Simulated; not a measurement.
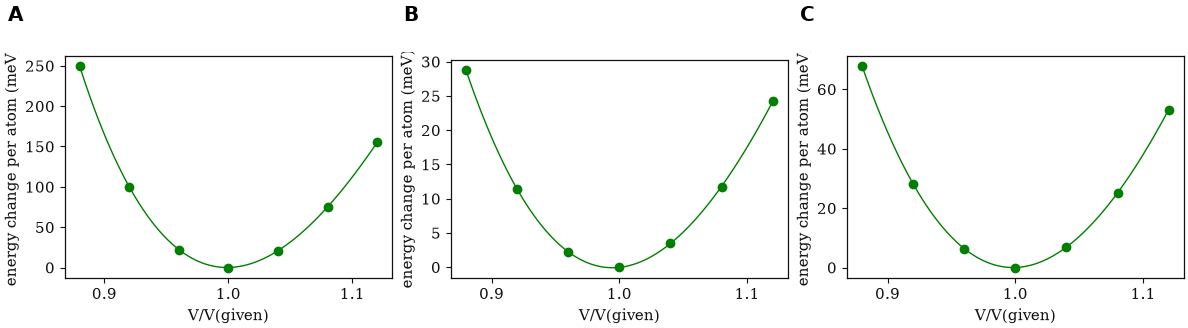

Each panel shows the energy change per atom against V/V(given) for one of these solids: Pt, Fm-3m (No. 225), 15.1 Å³/atom; Sr, P6/mmm (No. 191), 52.5 Å³/atom; Y, P6_3/mmc (No. 194), 31.4 Å³/atom.

How it was computed, with an electronic-structure code: plane-wave DFT, scalar-relativistic PAW made under PBE with cores redone for the functional, no dispersion; the given relaxed cell is scaled uniformly, energy at zero smearing counts from the unscaled cell, pressure at the given Fermi-Dirac smearing is positive in compression. Level: PBEsol, no spin polarisation.

Which panel belongs to which solid?

A is Pt (energy change per atom from 0 meV to 250 meV, V0 15.04 Å³/atom, B0 287 GPa); B is Sr (energy change per atom from 0.00 meV to 28.77 meV, V0 52.18 Å³/atom, B0 11.2 GPa); C is Y (energy change per atom from 0.00 meV to 67.84 meV, V0 31.31 Å³/atom, B0 42.4 GPa).

Time and hardware: 21 timed runs behind this (PBEsol equation of state) took 1.7 to 5.6 s of wall time each (median 2.1 s), on 2 to 4 threads (processor not recorded). The program was a development build.
